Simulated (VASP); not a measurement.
**Ru: geometry relaxation (part 2 of 2)**

Ru (1 atom in the cell); Kohn-Sham DFT of a periodic cell, r2SCAN, VASP PAW PBE potentials, recommended, no spin polarisation (VASP 6.6.1); cutoff 600 eV, 18×18×18 k-mesh, methfessel-paxton of 0.1 eV. The structure was built on a prototype by a generator; it need not be a known phase.

Geometry of the input (Å; fractional positions):
```
-1.4616  1.4616  1.4616
1.4616  -1.4616  1.4616
1.4616  1.4616  -1.4616
Ru 0.0000  0.0000  0.0000
```

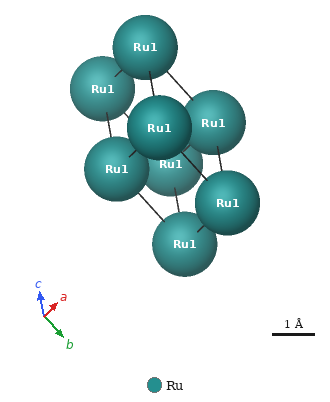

Fig. 1: The geometry at step 2 of the log (spheres-only view of the cell of the calculation, seen at an oblique angle; atoms are numbered from 1 in the order of the input).

## Parts of OUTCAR, continued
```
  FORCE on cell =-STRESS in cart. coord.  units (eV):
  Direction    XX          YY          ZZ          XY          YZ          ZX
  --------------------------------------------------------------------------------------
  -------------------------------------------------------------------------------------
  Total        3.5397918      3.5397918      3.5397918      0.0000000      0.0000000      0.0000000
  in kB      454.1213609    454.1213609    454.1213609      0.0000000      0.0000000      0.0000000
  external PRESSURE =     454.1213609 kB  Pullay stress =       0.0000000 kB

 VOLUME and BASIS-vectors are now :
 -----------------------------------------------------------------------------
  energy-cutoff  :      600.00
  volume of cell :       12.49
      direct lattice vectors                 reciprocal lattice vectors
    -1.461567210  1.461567210  1.461567210     0.000000000  0.342098534  0.342098534
     1.461567210 -1.461567210  1.461567210     0.342098534  0.000000000  0.342098534
     1.461567210  1.461567210 -1.461567210     0.342098534  0.342098534  0.000000000

 POSITION                                       TOTAL-FORCE (eV/Angst)
 -----------------------------------------------------------------------------------
      0.00000      0.00000      0.00000        -0.000000      0.000000     -0.000000
 -----------------------------------------------------------------------------------
    total drift:                                0.000000     -0.000000      0.000000

  FREE ENERGIE OF THE ION-ELECTRON SYSTEM (eV)
  ---------------------------------------------------
  free  energy   TOTEN  =       -24.5853141289 eV

  energy  without entropy=      -24.5842590463  energy(sigma->0) =      -24.58496243

--------------------------------------- Ionic step        2  -------------------------------------------

 number of electron      14.0000011 magnetization

 E-fermi :   6.9182     XC(G=0): -12.7720     alpha+bet :-13.5625

 val. band max:        6.9131383424   @ k =   0.3889   0.1667   0.0556
 cond. band min:       6.9196673799   @ k =   0.1111   0.0000   0.0000
 fundamental gap:      0.0065290375
 Fermi energy:         6.9181511071

 k-point     1 :       0.0000    0.0000    0.0000
  band No.  band energies     occupation
      1     -36.7926      2.00000
      2     -36.7926      2.00000
      3     -36.7926      2.00000
      4       0.7921      2.00000
      5       5.1464      2.00000
      6       5.1464      2.00000
      7       5.1464      2.00000
      8       6.9087      1.15970
      9       6.9087      1.15969
     10      15.7186      0.00000
     11      24.1112      0.00000

 k-point     2 :       0.0556    0.0000    0.0000
  band No.  band energies     occupation
      1     -36.8016      2.00000
      2     -36.7955      2.00000
      3     -36.7923      2.00000
      4       0.8939      2.00000
      5       5.1109      2.00000
      6       5.1464      2.00000
      7       5.2189      2.00000
      8       6.8663      1.76009
      9       6.9112      1.11760
     10      15.7195      0.00000
     11      24.0482      0.00000

 k-point     3 :       0.1111    0.0000    0.0000
  band No.  band energies     occupation
      1     -36.8283      2.00000
      2     -36.8048      2.00000
      3     -36.7921      2.00000
      4       1.1904      2.00000
      5       5.0101      2.00000
      6       5.1417      2.00000
      7       5.4322      2.00000
      8       6.7635      2.05109
      9       6.9197      0.97434
     10      15.7195      0.00000
     11      24.0849      0.00000

 k-point     4 :       0.1667    0.0000    0.0000
  band No.  band energies     occupation
      1     -36.8691      2.00000
      2     -36.8191      2.00000
      3     -36.7919      2.00000
      4       1.6506      2.00000
      5       4.8601      2.00000
      6       5.1294      2.00000
      7       5.7740      2.00000
      8       6.6602      2.00161
      9       6.9363      0.69798
     10      15.7192      0.00000
     11      23.7537      0.00000

 k-point     5 :       0.2222    0.0000    0.0000
  band No.  band energies     occupation
      1     -36.9187      2.00000
      2     -36.8364      2.00000
      3     -36.7915      2.00000
      4       2.2012      2.00000
      5       4.6828      2.00000
      6       5.1523      2.00000
      7       6.2217      2.00000
      8       6.6135      2.00014
      9       6.9629      0.31967
     10      15.7193      0.00000
     11      21.3240      0.00000

 [... the levels of 18 k-points are left out ...]

 k-point    24 :       0.3889    0.1111    0.0000
  band No.  band energies     occupation
      1     -37.0754      2.00000
      2     -36.9044      2.00000
      3     -36.8044      2.00000
      4       3.1993      2.00000
      5       4.1878      2.00000
      6       6.3082      2.00000
      7       6.7890      2.06967
      8       7.4196     -0.00000
      9       9.4021      0.00000
     10      14.4285      0.00000
     11      15.7203      0.00000

 [... further k-points ...]

------------------------ aborting loop because EDIFF is reached ----------------------------------------

  FORCE on cell =-STRESS in cart. coord.  units (eV):
  Direction    XX          YY          ZZ          XY          YZ          ZX
  --------------------------------------------------------------------------------------
  -------------------------------------------------------------------------------------
  Total       -5.6263815     -5.6263815     -5.6263815     -0.0000000     -0.0000000     -0.0000000
  in kB     -449.7900082   -449.7900082   -449.7900082     -0.0000000     -0.0000000     -0.0000000
  external PRESSURE =    -449.7900082 kB  Pullay stress =       0.0000000 kB

 VOLUME and BASIS-vectors are now :
 -----------------------------------------------------------------------------
  energy-cutoff  :      600.00
  volume of cell :       20.04
      direct lattice vectors                 reciprocal lattice vectors
    -1.711157506  1.711157506  1.711157506     0.000000000  0.292199869  0.292199869
     1.711157506 -1.711157506  1.711157506     0.292199869  0.000000000  0.292199869
     1.711157506  1.711157506 -1.711157506     0.292199869  0.292199869  0.000000000

 POSITION                                       TOTAL-FORCE (eV/Angst)
 -----------------------------------------------------------------------------------
      1.71116      1.71116      1.71116        -0.000000     -0.000000      0.000000
 -----------------------------------------------------------------------------------
    total drift:                                0.000000     -0.000000      0.000000

  FREE ENERGIE OF THE ION-ELECTRON SYSTEM (eV)
  ---------------------------------------------------
  free  energy   TOTEN  =       -23.5490958077 eV

  energy  without entropy=      -23.5492895732  energy(sigma->0) =      -23.54916040

--------------------------------------- Ionic step        3  -------------------------------------------

 number of electron      14.0000005 magnetization

------------------------ aborting loop because EDIFF is reached ----------------------------------------

  FORCE on cell =-STRESS in cart. coord.  units (eV):
  Direction    XX          YY          ZZ          XY          YZ          ZX
  --------------------------------------------------------------------------------------
  -------------------------------------------------------------------------------------
  Total       -0.4747833     -0.4747833     -0.4747833     -0.0000000      0.0000000      0.0000000
  in kB      -53.4104644    -53.4104644    -53.4104644     -0.0000000      0.0000000      0.0000000
  external PRESSURE =     -53.4104644 kB  Pullay stress =       0.0000000 kB

 VOLUME and BASIS-vectors are now :
 -----------------------------------------------------------------------------
  energy-cutoff  :      600.00
  volume of cell :       14.24
      direct lattice vectors                 reciprocal lattice vectors
    -1.527003000  1.527003000  1.527003000     0.000000000  0.327438780  0.327438780
     1.527003000 -1.527003000  1.527003000     0.327438780  0.000000000  0.327438780
     1.527003000  1.527003000 -1.527003000     0.327438780  0.327438780  0.000000000

 POSITION                                       TOTAL-FORCE (eV/Angst)
 -----------------------------------------------------------------------------------
      0.00000      0.00000      0.00000        -0.000000      0.000000     -0.000000
 -----------------------------------------------------------------------------------
    total drift:                                0.000000     -0.000000      0.000000

  FREE ENERGIE OF THE ION-ELECTRON SYSTEM (eV)
  ---------------------------------------------------
  free  energy   TOTEN  =       -24.7711098111 eV

  energy  without entropy=      -24.7703042802  energy(sigma->0) =      -24.77084130

--------------------------------------- Ionic step        4  -------------------------------------------

 number of electron      14.0000001 magnetization

------------------------ aborting loop because EDIFF is reached ----------------------------------------

  FORCE on cell =-STRESS in cart. coord.  units (eV):
  Direction    XX          YY          ZZ          XY          YZ          ZX
  --------------------------------------------------------------------------------------
  -------------------------------------------------------------------------------------
  Total       -0.0802519     -0.0802519     -0.0802519      0.0000000      0.0000000     -0.0000000
  in kB       -9.1665539     -9.1665539     -9.1665539      0.0000000      0.0000000     -0.0000000
  external PRESSURE =      -9.1665539 kB  Pullay stress =       0.0000000 kB

 VOLUME and BASIS-vectors are now :
 -----------------------------------------------------------------------------
  energy-cutoff  :      600.00
  volume of cell :       14.03
      direct lattice vectors                 reciprocal lattice vectors
    -1.519264243  1.519264243  1.519264243     0.000000000  0.329106673  0.329106673
     1.519264243 -1.519264243  1.519264243     0.329106673  0.000000000  0.329106673
     1.519264243  1.519264243 -1.519264243     0.329106673  0.329106673  0.000000000

 POSITION                                       TOTAL-FORCE (eV/Angst)
 -----------------------------------------------------------------------------------
      0.00000      0.00000      0.00000        -0.000000     -0.000000      0.000000
 -----------------------------------------------------------------------------------
    total drift:                                0.000000     -0.000000      0.000000

  FREE ENERGIE OF THE ION-ELECTRON SYSTEM (eV)
  ---------------------------------------------------
  free  energy   TOTEN  =       -24.7753875039 eV

  energy  without entropy=      -24.7745428392  energy(sigma->0) =      -24.77510595

--------------------------------------- Ionic step        5  -------------------------------------------

 number of electron      14.0000000 magnetization

 Free energy of the ion-electron system (eV)
  ---------------------------------------------------
  ext. energy  EPLUGINS =         0.00000000
  ---------------------------------------------------
  free energy    TOTEN  =       -24.77551149 eV

  energy without entropy =      -24.77465892  energy(sigma->0) =      -24.77522730

 E-fermi :  12.3713     XC(G=0): -15.1839     alpha+bet :-19.4370

 val. band max:       12.3652167386   @ k =   0.1111   0.0556   0.0000
 cond. band min:      12.3743746615   @ k =   0.2778   0.1111   0.1111
 fundamental gap:      0.0091579229
 Fermi energy:        12.3713409401

 k-point     1 :       0.0000    0.0000    0.0000
  band No.  band energies     occupation
      1     -31.5743      2.00000
      2     -31.5743      2.00000
      3     -31.5743      2.00000
      4       4.0198      2.00000
      5       9.4056      2.00000
      6       9.4056      2.00000
      7       9.4056      2.00000
      8      12.2960      1.95407
      9      12.2960      1.95407
     10      20.7906      0.00000
     11      30.3265      0.00000

 k-point     2 :       0.0556    0.0000    0.0000
  band No.  band energies     occupation
      1     -31.6078      2.00000
      2     -31.5849      2.00000
      3     -31.5744      2.00000
      4       4.1627      2.00000
      5       9.3401      2.00000
      6       9.4018      2.00000
      7       9.5270      2.00000
      8      12.2085      2.04352
      9      12.3000      1.92924
     10      20.7905      0.00000
     11      30.4731      0.00000

 k-point     3 :       0.1111    0.0000    0.0000
  band No.  band energies     occupation
      1     -31.7037      2.00000
      2     -31.6155      2.00000
      3     -31.5747      2.00000
      4       4.5715      2.00000
      5       9.1561      2.00000
      6       9.3807      2.00000
      7       9.8852      2.00000
      8      12.0050      2.00000
      9      12.3146      1.81016
     10      20.7905      0.00000
     11      30.5524      0.00000

 k-point     4 :       0.1667    0.0000    0.0000
  band No.  band energies     occupation
      1     -31.8489      2.00000
      2     -31.6622      2.00000
      3     -31.5753      2.00000
      4       5.1754      2.00000
      5       8.8864      2.00000
      6       9.3432      2.00000
      7      10.4617      2.00000
      8      11.8222      2.00000
      9      12.3466      1.40450
     10      20.7905      0.00000
     11      30.5222      0.00000

 k-point     5 :       0.2222    0.0000    0.0000
  band No.  band energies     occupation
      1     -32.0240      2.00000
      2     -31.7190      2.00000
      3     -31.5760      2.00000
      4       5.8104      2.00000
      5       8.5737      2.00000
      6       9.3987      2.00000
      7      11.2236      2.00000
      8      11.7713      2.00000
      9      12.4026      0.49820
     10      20.7905      0.00000
     11      30.1275      0.00000

 [... the levels of 18 k-points are left out ...]

 k-point    24 :       0.3889    0.1111    0.0000
  band No.  band energies     occupation
      1     -32.5630      2.00000
      2     -31.9462      2.00000
      3     -31.6250      2.00000
      4       6.3073      2.00000
      5       7.7378      2.00000
      6      11.2442      2.00000
      7      12.1759      2.01847
      8      13.2777     -0.00000
      9      16.1056      0.00000
     10      20.7905      0.00000
     11      23.5127      0.00000

 [... further k-points ...]

------------------------ aborting loop because EDIFF is reached ----------------------------------------

  FORCE on cell =-STRESS in cart. coord.  units (eV):
  Direction    XX          YY          ZZ          XY          YZ          ZX
  --------------------------------------------------------------------------------------
  -------------------------------------------------------------------------------------
  Total        0.0015922      0.0015922      0.0015922     -0.0000000     -0.0000000     -0.0000000
  in kB        0.1824227      0.1824227      0.1824227     -0.0000000     -0.0000000     -0.0000000
  external PRESSURE =       0.1824227 kB  Pullay stress =       0.0000000 kB

 VOLUME and BASIS-vectors are now :
 -----------------------------------------------------------------------------
  energy-cutoff  :      600.00
  volume of cell :       13.98
      direct lattice vectors                 reciprocal lattice vectors
    -1.517724994  1.517724994  1.517724994     0.000000000  0.329440447  0.329440447
     1.517724994 -1.517724994  1.517724994     0.329440447  0.000000000  0.329440447
     1.517724994  1.517724994 -1.517724994     0.329440447  0.329440447  0.000000000

 POSITION                                       TOTAL-FORCE (eV/Angst)
 -----------------------------------------------------------------------------------
      0.00000     -0.00000      0.00000        -0.000000     -0.000000      0.000000
 -----------------------------------------------------------------------------------
    total drift:                                0.000000     -0.000000      0.000000

  FREE ENERGIE OF THE ION-ELECTRON SYSTEM (eV)
  ---------------------------------------------------
  free  energy   TOTEN  =       -24.7755114893 eV

  energy  without entropy=      -24.7746589212  energy(sigma->0) =      -24.77522730

 reached required accuracy - stopping structural energy minimisation
```

## CONTCAR
```
Ru
   1.00000000000000
    -1.5177249937224759    1.5177249937224759    1.5177249937224759
     1.5177249937224759   -1.5177249937224759    1.5177249937224759
     1.5177249937224759    1.5177249937224759   -1.5177249937224759
  Ru
     1
Direct
     0.0000000000000000    0.0000000000000000    0.0000000000000000

  0.00000000E+00  0.00000000E+00  0.00000000E+00
```

## Trajectory as extended XYZ (Å, eV, eV/Å), 5 frames, from step=0 to step=4
```
1
Lattice="-1.4616 1.4616 1.4616 1.4616 -1.4616 1.4616 1.4616 1.4616 -1.4616" Properties=species:S:1:pos:R:3:forces:R:3 step=0 energy=-24.58531
Ru    0.0000    0.0000    0.0000    0.0000   0.0000   0.0000
1
Lattice="-1.7112 1.7112 1.7112 1.7112 -1.7112 1.7112 1.7112 1.7112 -1.7112" Properties=species:S:1:pos:R:3:forces:R:3 step=1 energy=-23.54910
Ru    1.7112    1.7112    1.7112    0.0000   0.0000   0.0000
1
Lattice="-1.5270 1.5270 1.5270 1.5270 -1.5270 1.5270 1.5270 1.5270 -1.5270" Properties=species:S:1:pos:R:3:forces:R:3 step=2 energy=-24.77111
Ru    0.0000    0.0000    0.0000    0.0000   0.0000   0.0000
1
Lattice="-1.5193 1.5193 1.5193 1.5193 -1.5193 1.5193 1.5193 1.5193 -1.5193" Properties=species:S:1:pos:R:3:forces:R:3 step=3 energy=-24.77539
Ru    0.0000    0.0000    0.0000    0.0000   0.0000   0.0000
1
Lattice="-1.5177 1.5177 1.5177 1.5177 -1.5177 1.5177 1.5177 1.5177 -1.5177" Properties=species:S:1:pos:R:3:forces:R:3 step=4 energy=-24.77551
Ru    0.0000    0.0000    0.0000    0.0000   0.0000   0.0000
```

The r2SCAN cell relaxation behind this needed 5.9 min of wall time on one MPI rank of Intel Xeon Platinum 8488C (Sapphire Rapids). The command was `mpirun -np 1 vasp_std > vasp.out`. The host was shared, so the time is rough.
